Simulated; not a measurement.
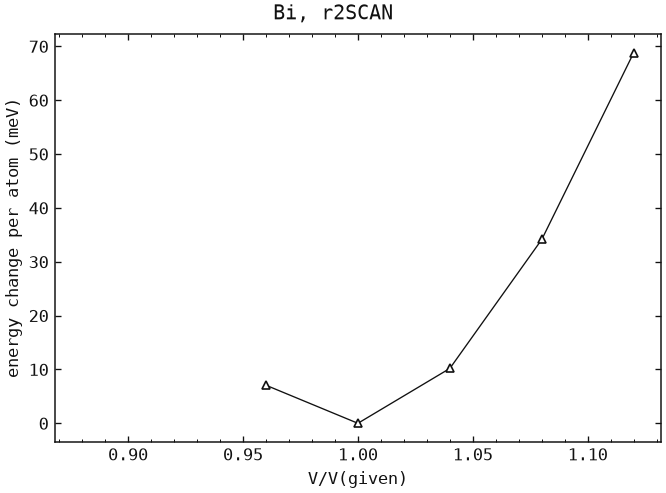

The picture above shows the energy change per atom against V/V(given) for Bi, space group Fm-3m (No. 225).

Cell as given: a = 3.541 Å, b = 3.541 Å, c = 3.541 Å, α = 60.00°, β = 60.00°, γ = 60.00°; 1 atom.

Computed with an electronic-structure code: plane-wave DFT, scalar-relativistic PAW made under PBE with cores redone for the functional, no dispersion; the given relaxed cell is scaled uniformly, energy at zero smearing counts from the unscaled cell, pressure at the given Fermi-Dirac smearing is positive in compression. Level: r2SCAN, no spin polarisation.

wave cutoff 500 eV; smearing width 0.1 eV; k mesh 12×12×12.

V(given) is 31.40 Å³/atom.

The points at V/V(given) 0.88 and 0.92 are left out of the plot. What values does the calculation give there?

| V/V(given) | energy change per atom (meV) |
| --- | --- |
| 0.88 | 92.00 |
| 0.92 | 35.80 |

Cost: 7 timed runs behind this (r2SCAN equation of state) took 4.6 to 8.5 s of wall time each (median 6.4 s), on one thread of Intel Xeon Platinum 8259CL (Skylake/Cascade Lake). The hosts were shared, so the times are rough. The program was a development build.
